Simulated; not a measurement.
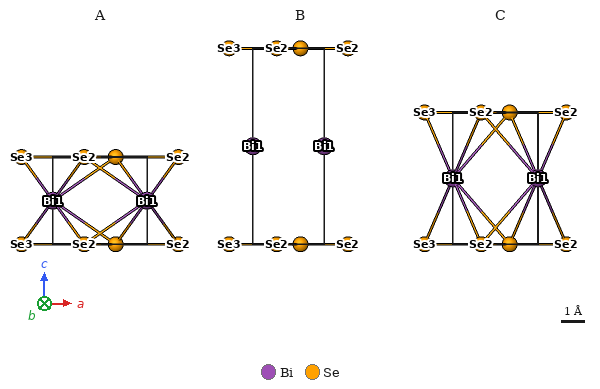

3 geometries from one relaxation of a crystal of BiSe2 (a generated structure, set up in P6/mmm) (coarse preliminary run), in shuffled order. The picture is a ball-and-stick view of the cell of the calculation, seen along the b axis.

Theory: DFT PBE, scalar-relativistic, plane waves, PAW. Set-up: plane-wave cutoff 420 eV; k-point mesh 6 × 6 × 2; occupations gaussian; smearing width 0.1 eV; no spin polarisation; cell and atoms relaxed; force threshold 0.04 eV/Å; at most 70 steps.

### Order the frames from highest to lowest energy.

B, C, A. They are steps 0, 11, 23, at +1644 meV per atom, +487 meV per atom relative to the last. Over 21 accepted moves (23 points after the start) the energy falls by 1644 meV per atom. All forces vanish by symmetry, so only the cell relaxes. The pressure goes from 24.97 to −0.02 GPa. The SCF was repeated twice at an unchanged geometry on a basis and grid sized afresh for the cell, which shifted the energy by 72.9 meV per atom at most. The atoms keep their places relative to the cell (all moves are under 0.005 Å). The volume changes by −22.5 %, with a = b 3.640 → 4.803 Å (+31.9 %), c 8.658 → 3.854 Å (−55.5 %). Near-neighbour distances that change, for instance: Bi1–Se2 4.812 → 3.377 Å, Se2–Se3 2.102 → 2.773 Å. The space group stays P6/mmm (No. 191).

Cost: the PBE cell relaxation behind this (3 atoms in its input) needed 90 s of wall time on one thread of Intel Xeon at 2.7 GHz, with a peak memory of 0.41 GiB. Command: `dft run input.yaml --threads 1 --pin off --max-ram 2560MiB --backend cpu --events-out ev --progress --plain --runs-dir out`. The host was shared, so the time is rough. The program was a development build.
